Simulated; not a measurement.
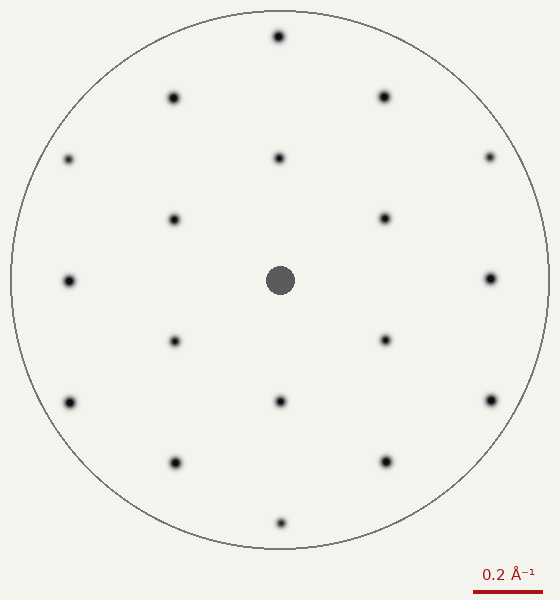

Simulated LEED pattern at 140 eV and normal incidence, from the upper face of a slab model. Spot positions follow from the surface net; brightness is a rough single-scattering estimate from the outer layers, good only for telling present from absent.

> What surface net do the spots show?

The spots form a hexagonal reciprocal net with shortest vectors 0.357 and 0.357 Å⁻¹ at 60.0°. The primitive real-space mesh has edges 3.24 and 3.24 Å at 60.0° (or its supplement) and area 9.1 Å².

The slab has composition ZnH2O2 (5 atoms a cell, 4.0 Å thick). Structure: coordinates from a relaxation with DFT PBE, scalar-relativistic, plane waves, PAW; the starting structure was generated, so it need not be a known form of this composition.

```xyz
5
Lattice="3.2373 0.0000 0.0000 -1.6187 2.8036 0.0000 0.0000 0.0000 31.8985" Properties=species:S:1:pos:R:3 pbc="T T T"
Zn    0.0000    0.0000    9.5000
H     1.6187    0.9345    7.5049
H     0.0000    1.8691   11.4951
O     0.0000    1.8691   10.5280
O     1.6187    0.9345    8.4720
```

> Which atoms form the outermost layer?

The highest atoms of the upper face (within 0.6 Å of the top) are H; the spot positions alone do not show this.

Cost: the PBE cell relaxation behind this (5 atoms in its input) took 48 s on one thread of Intel Xeon Platinum 8259CL (Skylake/Cascade Lake), with a peak memory of 0.58 GiB. Command: `dft run input.yaml --threads 1 --pin off --max-ram 2048MiB --backend cpu --events-out ev --progress --plain --runs-dir out`. The host was shared with other jobs. The program was a development build.
